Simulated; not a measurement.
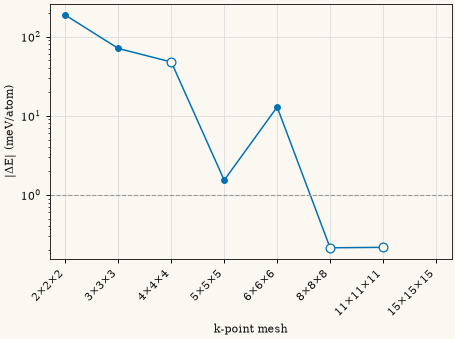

Convergence test: the k-point mesh is varied and all else is held.
The run: Ca (Fm-3m, 1 atom in the cell), by DFT, LDA (PW92), plane waves (420 eV) with PAW, scalar-relativistic; Fermi–Dirac smearing of 0.1 eV.
ΔE is the free energy less its value at the densest setting, 15×15×15.
Dashed lines or grey bands mark the tolerance: 1 meV/atom.
On logarithmic panels, open markers lie below the reference value and filled ones above.

**From which setting is the free energy converged to 1 meV/atom?**

The free energy is within 1 meV/atom of the densest setting's value from 8×8×8 on. It is off by 190 meV/atom at 2×2×2, 48 meV/atom at 4×4×4 and 13 meV/atom at 6×6×6.

Timing: 8 timed runs behind this took 0.15 to 0.78 s of wall time each (median 0.22 s), on 2 threads of Intel Xeon 6975P-C (Granite Rapids). The hosts were shared with other jobs. The program was a development build.
